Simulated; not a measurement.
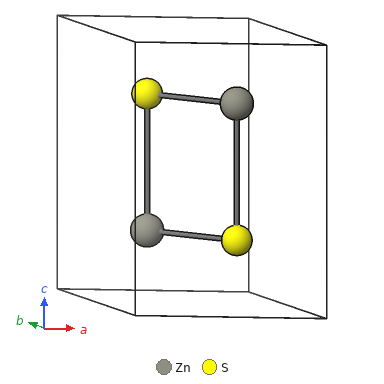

System: ZnS, space group P6_3/mmc (No. 194) (cell built by us, not taken from a database). The picture shows the cell.

Input of the run:
```
crystal:
  lattice:
    - [3.9461766579, 0.0, 0.0]
    - [-1.973088329, 3.4174892335, 0.0]
    - [0.0, 0.0, 5.6785156113]
  atoms:
    - { symbol: Zn, position: [0.3333333333, 0.6666666667, 0.25] }
    - { symbol: Zn, position: [0.6666666667, 0.3333333333, 0.75] }
    - { symbol: S, position: [0.6666666667, 0.3333333333, 0.25] }
    - { symbol: S, position: [0.3333333333, 0.6666666667, 0.75] }
kpoints:
  mp_grid: { grid: [6, 6, 4] }
hamiltonian:
  xc: pbesol
scf:
  occupations: { method: fixed }
phonons:
  method: dfpt
  dielectric: true
  qpoints: [[0, 0, 0]]
  rigid_motions: translations
```

Command:
```bash
dft run input.yaml --threads 2 --pin off --max-ram 2211MiB --backend cpu --events-out ev --progress --plain --runs-dir out
```

Method: Born effective charges by linear response at the zone centre, in units of the proton charge, Cartesian axes of the given cell; DFT, PBEsol, plane waves, PAW. Level: PBEsol, no spin polarisation.

- periodic directions: 3
- potentials: PAW
- wave cutoff: 420 eV
- k mesh: 6×6×4

Describe the result: the mean Born effective charge of each atom. The cases: Zn 1; Zn 2; S 1; S 2.

All are equal in size, 2.27 e, and the charges add up to 0.00 e. Zn 1, Zn 2, S 1 and S 2 are equally anisotropic; for Zn 1: its diagonal components run from 2.11 to 2.59 e.

```tsv
atom	mean Born effective charge (e)	Born charge xx (e)	Born charge zz (e)
Zn 1	2.266	2.106	2.586
Zn 2	2.266	2.106	2.586
S 1	-2.266	-2.106	-2.586
S 2	-2.266	-2.106	-2.586
```

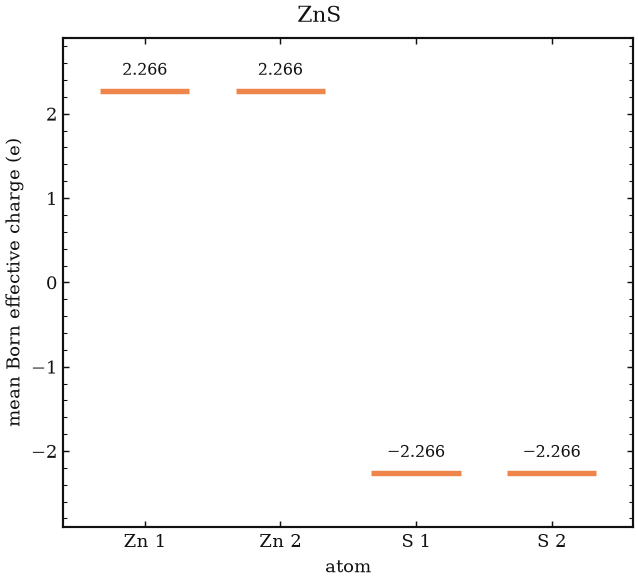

Caveats: response not fully shown to be converged on the k mesh.

Timing: the PBEsol phonon run behind this took 2.3 min on 2 threads of Intel Xeon at 2.5 GHz (Skylake/Cascade Lake), with a peak memory of 0.73 GiB. The host was shared, so the time is rough. The program was a development build.
